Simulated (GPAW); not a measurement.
# TaN (P4_2/mmc) in GPAW: convergence with smearing width (eV)

Aim: find how far smearing width (eV) must go before the results for TaN settle, at PBEsol. This setting moves, with any that are tied to it; all else stays.

Everything below comes from runs of GPAW 26.7.0. Logs are shortened: lines on timing, memory, paths and dates and some standing lists are left out, and cuts for length are marked. The log counts tension as positive stress, the text compression.

## 1. The structure

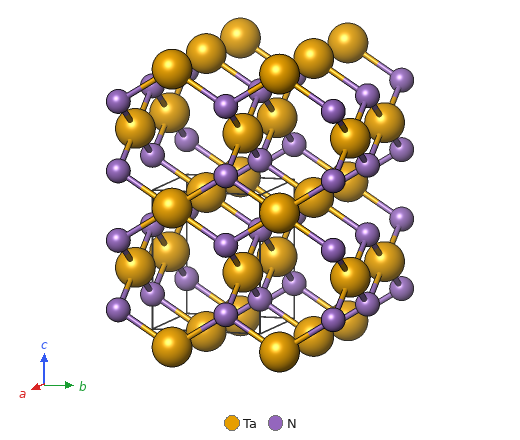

The structure, seen slightly off an axis (tantalum amber, nitrogen purple).

The cell comes from a database or a generator and needn't be the stable form of this composition.

## 2. With smearing width (eV) 0.5

run.py reads:

```python
from ase import Atoms
from ase.dft.bandgap import bandgap
from ase.io import write
from ase.units import GPa
from gpaw import GPAW, PW, setup_paths

setup_paths.insert(0, '.')

atoms = Atoms(['Ta', 'Ta', 'N', 'N'],
              cell=[[3.66304048, 0.0, 0.0],
                    [0.0, 3.66304048, 0.0],
                    [0.0, 0.0, 4.56049398]],
              scaled_positions=[[0.0, 0.5, 0.0],
                                [0.5, 0.0, 0.5],
                                [0.0, 0.0, 0.25],
                                [0.0, 0.0, 0.75]],
              pbc=True)

calc = GPAW(mode=PW(800),
            xc='PBEsol',
            kpts={'size': (5, 5, 4), 'gamma': True},
            occupations={'name': 'fermi-dirac', 'width': 0.5},
            nbands=34,
            convergence={'density': 1e-05, 'energy': 1e-05},
            maxiter=100,
            txt='gpaw.txt')
atoms.calc = calc
energy = atoms.get_potential_energy()
forces = atoms.get_forces()
stress = atoms.get_stress()
calc.write('gs.gpw')
write('result.traj', atoms)
print(f'Energy: {energy:.6f} eV')
print('Forces (eV/A):')
print(forces.round(4))
print('Stress (GPa):', (stress / GPa).round(3))
print('Fermi level:', round(calc.get_fermi_level(), 4), 'eV')
print(f'Gap: {bandgap(calc)[0]:.4f} eV, direct: {bandgap(calc, direct=True)[0]:.4f} eV')
```

Potentials or basis: PAW data sets generated in the run's folder for this functional, pw.

Run with:

```sh
> gpaw-setup -f PBEsol N Ta
> OMP_NUM_THREADS=1 python run.py
```

gpaw.txt:

```text
__  _  _
 | _ |_)|_||  |
 |__||  | ||/\| - 26.7.0

Input parameters:
  mode=PW(ecut=800.0),
  convergence={'density': 1e-05, 'energy': 1e-05},
  kpts=MonkhorstPack(size=(5, 5, 4), gamma=True),
  maxiter=100,
  nbands=34,
  occupations=Occupations(name='fermi-dirac', width=0.5),
  xc=XC(name='PBEsol')

Diagonalizing LCAO Hamiltonian
Converting LCAO to pw mode
   .--------.
  /|        |
 * |        |
 | |        |
 N |        |
 | |  Ta    |
 | .--------.
 N/a       /
 *--------*

Atoms  # Å, Bohr magnetons
|   | symbol |        x |        y |        z |    initial magnetic moments |
|---|--------|----------|----------|----------|-----------------------------|
| 0 |     Ta | 0.000000 | 1.831520 | 0.000000 | ( 0.0000,  0.0000,  0.0000) |
| 1 |     Ta | 1.831520 | 0.000000 | 2.280247 | ( 0.0000,  0.0000,  0.0000) |
| 2 |      N | 0.000000 | 0.000000 | 1.140123 | ( 0.0000,  0.0000,  0.0000) |
| 3 |      N | 0.000000 | 0.000000 | 3.420370 | ( 0.0000,  0.0000,  0.0000) |

Unit cell  # Å
| periodic |        x |        y |        z |  lengths |    angles |
|----------|----------|----------|----------|----------|-----------|
|      yes | 3.663040 | 0.000000 | 0.000000 | 3.663040 | 90.000000 |
|      yes | 0.000000 | 3.663040 | 0.000000 | 3.663040 | 90.000000 |
|      yes | 0.000000 | 0.000000 | 4.560494 | 4.560494 | 90.000000 |

Number of symmetries: 8
Symmetry operations  # r_c * U_cc + t_c -> r_c
|   | kind |            matrix            |
|---|------|------------------------------|
| 0 |  E   |  1, 0, 0,  0, 1, 0,  0, 0, 1 |
| 1 |  σ   |  1, 0, 0,  0, 1, 0,  0, 0,-1 |
| 2 |  σ   |  1, 0, 0,  0,-1, 0,  0, 0, 1 |
| 3 |  C2  |  1, 0, 0,  0,-1, 0,  0, 0,-1 |
| 4 |  σ   | -1, 0, 0,  0, 1, 0,  0, 0, 1 |
| 5 |  C2  | -1, 0, 0,  0, 1, 0,  0, 0,-1 |
| 6 |  C2  | -1, 0, 0,  0,-1, 0,  0, 0, 1 |
| 7 |  i   | -1, 0, 0,  0,-1, 0,  0, 0,-1 |

BZ-sampling:
  Number of BZ points: 100
  Number of IBZ points: 27

  Monkhorst-Pack size: [5, 5, 4]
  Monkhorst-Pack shift: [0.0, 0.0, 0.125]

K-points  # in reciprocal-cell coordinates
|     |                                coordinates |     weight |
|-----|--------------------------------------------|------------|
|   0 | (  0.00000000,   0.00000000,   0.00000000) | 0.01000000 |
|   1 | (  0.00000000,   0.00000000,   0.25000000) | 0.02000000 |
|   2 | (  0.00000000,   0.00000000,   0.50000000) | 0.01000000 |
|   3 | (  0.00000000,   0.20000000,   0.00000000) | 0.02000000 |
|   4 | (  0.00000000,   0.20000000,   0.25000000) | 0.04000000 |
|   5 | (  0.00000000,   0.20000000,   0.50000000) | 0.02000000 |
|   6 | (  0.00000000,   0.40000000,   0.00000000) | 0.02000000 |
|   7 | (  0.00000000,   0.40000000,   0.25000000) | 0.04000000 |
|   8 | (  0.00000000,   0.40000000,   0.50000000) | 0.02000000 |
|   9 | (  0.20000000,   0.00000000,   0.00000000) | 0.02000000 |
| ... |                                            |            |
|  26 | (  0.40000000,   0.40000000,   0.50000000) | 0.04000000 |

Plane wave coefficients: 3165
Cutoff: 800.0 eV

Spin-components: 1 (collinear spins)
Bands:           34
Projectors:      22
Spin-degeneracy: 2
Datatype:        complex128

Parallelization:
  kpt:    1
  domain: 1
  band:   1

Density:
  Valence electrons: 36.0
  Components: 1
  Grid points: [24 24 30]
  Charge: 0.0  # |e|

Potential:
  Grid points: [24 24 30]

species:
  Ta:
    name:    Tantalum
    Z:       73.0
    valence: 13
    core:    60
    charge:  0.0  # [|e|]
    compensation charges:
      type: gauss
      rc: 0.42  # [Å]
      lmax: 2
    cutoffs:
      filter: 2.36  # [Å]
      core: 3.45  # [Å]
    projectors
    | kind |    occ | energy [eV] | rcut [Å] |
    |------|--------|-------------|----------|
    |   5s |  2.000 |     -72.818 |    1.365 |
    |   6s |  2.000 |      -5.457 |    1.365 |
    |   5p |  6.000 |     -39.444 |    1.349 |
    |   6p |  0.000 |      -1.369 |    1.349 |
    |   5d |  3.000 |      -3.632 |    1.307 |
    |    d |        |      23.579 |    1.307 |

    Using partial waves for Ta as LCAO basis

  N:
    name:    Nitrogen
    Z:       7.0
    valence: 5
    core:    2
    charge:  0.0  # [|e|]
    compensation charges:
      type: gauss
      rc: 0.18  # [Å]
      lmax: 2
    cutoffs:
      filter: 1.11  # [Å]
      core: 0.96  # [Å]
    projectors
    | kind |    occ | energy [eV] | rcut [Å] |
    |------|--------|-------------|----------|
    |   2s |  2.000 |     -18.455 |    0.603 |
    |   2p |  3.000 |      -7.035 |    0.529 |
    |    s |        |       8.756 |    0.603 |
    |    p |        |      20.177 |    0.529 |
    |    d |        |       0.000 |    0.577 |

    Using partial waves for N as LCAO basis

Reference energy: -851044.220797  # eV

eigensolver:
  PPCG
  Converge bands: occupied
  niter=2

density mixing:
  MSR1-Mixer
  Pratt-step length: 0.05
  Maximum mixing coefficient: 0.75
  Old densities: 10
  SVD Regularization: 0.005
  Good broyden scale: 1.0
  Trust region scale: 1.0
  Backstep threshold: 4.0
  History deletion threshold: 6.0
  Fourier metric: weight=20.0, sigma=0.015

occupation numbers:
  Fermi-Dirac:
    width: 0.5000  # eV

poisson solver:
  ecut: 6400.0  # eV

xc functional:
  name: PBEsol with 2 nearest neighbor stencil

convergence criteria:
- Maximum integral of absolute [dens]ity change: 1e-05 electrons / valence electron
- Maximum [total energy] change in last 3 cyles: 1e-05 eV / valence electron
- Maximum integral of absolute [eigenst]ate change: 4e-08 eV^2 / valence electron
maximum number of iterations: 100

SCF iterations
|iter     | |      energy | eigst |  dens |
|---------|-|-------------|-------|-------|
|iter:   1| |  -44.857710 | -0.06 |       |
|iter:   2| |  -42.719761 | -1.89 | -0.82 |
|iter:   3| |  -39.457486 | -1.03 | -0.89 |
|iter:   4| |  -39.149730 | -2.02 | -1.37 |
|iter:   5| |  -39.134639 | -2.70 | -1.68 |
|iter:   6| |  -39.131675 | -3.48 | -2.12 |
|iter:   7| |  -39.131612 | -4.90 | -2.92 |
|iter:   8| |  -39.131292 | -5.47 | -2.88 |
|iter:   9| |  -39.131500c| -6.36 | -3.51 |
|iter:  10| |  -39.131418c| -7.37 | -3.96 |
|iter:  11| |  -39.131402c| -7.43c| -4.57 |
|iter:  12| |  -39.131399c| -8.30c| -5.36c|

Converged in 12 steps
Energy contributions relative to reference atoms: (reference = -851044.220797)

Energy contributions:
  Kinetic:          -7.459921
  Coulomb:          -1.370819
  Zero:             -0.233002
  External:          0.000000
  Xc:              -29.060008
  Entropy:          -2.015297
  Spinorbit:         0.000000
  ----------------------------
  Free energy:     -40.139048
  Extrapolated:    -39.131399

dipole moment: (-31.392477, -31.392477, -16.407532)  # |e|*Ang

Fermi level: 8.869
Eigenvalues  # (at kpt = [0.000, 0.000, 0.000])
| band index |      eig [eV] | occ [0-2] |
|------------|---------------|-----------|
|          0 |       -59.830 |     2.000 |
|        ... |               |           |
|          9 |        -3.843 |     2.000 |
|         10 |         0.794 |     2.000 |
|         11 |         3.451 |     2.000 |
|         12 |         3.451 |     2.000 |
|         13 |         4.444 |     2.000 |
|         14 |         5.493 |     1.998 |
[... 8 lines left out ...]
|         23 |        12.744 |     0.001 |
|         24 |        13.783 |     0.000 |
|        ... |               |           |
|         33 |        22.208 |     0.000 |

No gap
No difference between direct/indirect transitions

Forces  # eV/Ang
|        x |       y |        z |
|----------|---------|----------|
|  0.00000 | 0.00000 |  0.00000 |  # Ta   0
| -0.00000 | 0.00000 |  0.00000 |  # Ta   1
|  0.00000 | 0.00000 |  0.00000 |  # N    2
|  0.00000 | 0.00000 | -0.00000 |  # N    3

Stress tensor  # eV/Ang^3
|        x |        y |        z |
|----------|----------|----------|
| 0.193600 | 0.000000 | 0.000000 |
| 0.000000 | 0.193600 | 0.000000 |
| 0.000000 | 0.000000 | 0.019996 |

# Writing to gs.gpw (mode='')
```

Wall time 50 s (1 thread of Arm Neoverse V2, shared host); peak memory 0.22 GiB.

Results:

| Item | Value |
| --- | --- |
| Free energy | -40.1390 eV |
| Pressure | -21.7 GPa |
| Band gap on the k mesh | none (metal or under the smearing width) |

## 3. With smearing width (eV) 0.3

Edit run.py of step 2 so:

```diff
@@ -21,3 +21,3 @@
             kpts={'size': (5, 5, 4), 'gamma': True},
-            occupations={'name': 'fermi-dirac', 'width': 0.5},
+            occupations={'name': 'fermi-dirac', 'width': 0.3},
             nbands=34,
```

Potentials or basis: PAW data sets generated in the run's folder for this functional, pw.

Run with:

```sh
> gpaw-setup -f PBEsol N Ta
> OMP_NUM_THREADS=1 python run.py
```

Wall time 50 s (1 thread of Arm Neoverse V2, shared host); peak memory 0.22 GiB.

Results:

```
Free energy            : -39.5169 eV
Pressure               : -24.2 GPa
Band gap on the k mesh : none (metal or under the smearing width)
```

## 4. With smearing width (eV) 0.2

Edit run.py of step 3 so:

```diff
@@ -21,3 +21,3 @@
             kpts={'size': (5, 5, 4), 'gamma': True},
-            occupations={'name': 'fermi-dirac', 'width': 0.3},
+            occupations={'name': 'fermi-dirac', 'width': 0.2},
             nbands=34,
```

Run with:

```sh
> gpaw-setup -f PBEsol N Ta
> OMP_NUM_THREADS=1 python run.py
```

Run time: 50 s. Hardware: 1 thread of Arm Neoverse V2, shared host; peak memory 0.22 GiB.

It converged, with:

| Item | Value |
| --- | --- |
| Free energy | -39.3425 eV |
| Pressure | -24.9 GPa |
| Band gap on the k mesh | none (metal or under the smearing width) |

## 5. With smearing width (eV) 0.15

Edit run.py of step 4 so:

```diff
@@ -21,3 +21,3 @@
             kpts={'size': (5, 5, 4), 'gamma': True},
-            occupations={'name': 'fermi-dirac', 'width': 0.2},
+            occupations={'name': 'fermi-dirac', 'width': 0.15},
             nbands=34,
```

Run with:

```sh
> gpaw-setup -f PBEsol N Ta
> OMP_NUM_THREADS=1 python run.py
```

Run time: 50 s. Hardware: 1 thread of Arm Neoverse V2, shared host; peak memory 0.22 GiB.

It converged, with:

| Item | Value |
| --- | --- |
| Free energy | -39.2866 eV |
| Pressure | -25.2 GPa |
| Band gap on the k mesh | none (metal or under the smearing width) |

## 6. With smearing width (eV) 0.1

Edit run.py of step 5 so:

```diff
@@ -21,3 +21,3 @@
             kpts={'size': (5, 5, 4), 'gamma': True},
-            occupations={'name': 'fermi-dirac', 'width': 0.15},
+            occupations={'name': 'fermi-dirac', 'width': 0.1},
             nbands=34,
```

Potentials or basis: PAW data sets generated in the run's folder for this functional, pw.

Run with:

```sh
> gpaw-setup -f PBEsol N Ta
> OMP_NUM_THREADS=1 python run.py
```

Run time: 50 s. Hardware: 1 thread of Arm Neoverse V2, shared host; peak memory 0.22 GiB.

The run converged. Its results:

| Item | Value |
| --- | --- |
| Free energy | -39.2490 eV |
| Pressure | -25.3 GPa |
| Band gap on the k mesh | none (metal or under the smearing width) |

## 7. With smearing width (eV) 0.05

Edit run.py of step 6 so:

```diff
@@ -21,3 +21,3 @@
             kpts={'size': (5, 5, 4), 'gamma': True},
-            occupations={'name': 'fermi-dirac', 'width': 0.1},
+            occupations={'name': 'fermi-dirac', 'width': 0.05},
             nbands=34,
```

Run with:

```sh
> gpaw-setup -f PBEsol N Ta
> OMP_NUM_THREADS=1 python run.py
```

Wall time 52 s (1 thread of Arm Neoverse V2, shared host); peak memory 0.22 GiB.

It converged, with:

| Item | Value |
| --- | --- |
| Free energy | -39.2272 eV |
| Pressure | -25.4 GPa |
| Band gap on the k mesh | none (metal or under the smearing width) |

## 8. With smearing width (eV) 0.025

Edit run.py of step 7 so:

```diff
@@ -21,3 +21,3 @@
             kpts={'size': (5, 5, 4), 'gamma': True},
-            occupations={'name': 'fermi-dirac', 'width': 0.05},
+            occupations={'name': 'fermi-dirac', 'width': 0.025},
             nbands=34,
```

Run with:

```sh
> gpaw-setup -f PBEsol N Ta
> OMP_NUM_THREADS=1 python run.py
```

Wall time 52 s (1 thread of Arm Neoverse V2, shared host); peak memory 0.22 GiB.

The run converged. Its results:

```yaml
Free_energy: -39.2211 eV
Pressure: -25.5 GPa
Band_gap_on_the_k_mesh: none (metal or under the smearing width)
```

## 9. With smearing width (eV) 0.01

Edit run.py of step 8 so:

```diff
@@ -21,3 +21,3 @@
             kpts={'size': (5, 5, 4), 'gamma': True},
-            occupations={'name': 'fermi-dirac', 'width': 0.025},
+            occupations={'name': 'fermi-dirac', 'width': 0.01},
             nbands=34,
```

Potentials or basis: PAW data sets generated in the run's folder for this functional, pw.

Run with:

```sh
> gpaw-setup -f PBEsol N Ta
> OMP_NUM_THREADS=1 python run.py
```

Run time: 52 s. Hardware: 1 thread of Arm Neoverse V2, shared host; peak memory 0.22 GiB.

It converged, with:

```
Free energy            : -39.2193 eV
Pressure               : -25.5 GPa
Band gap on the k mesh : none (metal or under the smearing width)
```

## 10. Summary

| smearing width (eV) | energy less the tightest run, at zero smearing (meV/atom) | pressure (GPa) | SCF cycles | CPU time (s) | peak memory (GiB) |
| --- | --- | --- | --- | --- | --- |
| 0.5 | 21.87 | -21.75 | 12 | 50 | 0.22 |
| 0.3 | 7.51 | -24.20 | 12 | 50 | 0.22 |
| 0.2 | 2.00 | -24.92 | 12 | 50 | 0.22 |
| 0.15 | 0.49 | -25.16 | 12 | 50 | 0.22 |
| 0.1 | -0.23 | -25.32 | 12 | 50 | 0.22 |
| 0.05 | -0.18 | -25.43 | 12 | 52 | 0.22 |
| 0.025 | -0.01 | -25.47 | 12 | 52 | 0.22 |
| 0.01 | 0.00 | -25.49 | 12 | 52 | 0.22 |

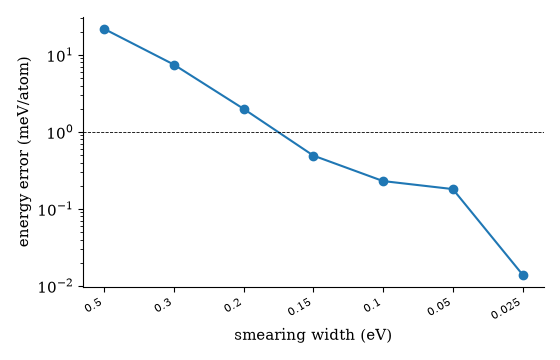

Size of the energy error against the tightest run, which is left out; errors under 0.01 meV/atom are drawn at 0.01, and the dashed line marks 1 meV/atom.

Against the tightest run, the energy stays within 1 meV/atom from 0.15 on; the pressure stays within 0.1 GPa from 0.05 on. Narrower smearing needs a denser k mesh, so at a fixed mesh the narrowest width isn't the most accurate. The tightest run that finished is the yardstick and may itself not be fully converged.

Caveats: so large a pressure means that the cell lies far from this level's equilibrium, or that cutoff or potentials fall short.
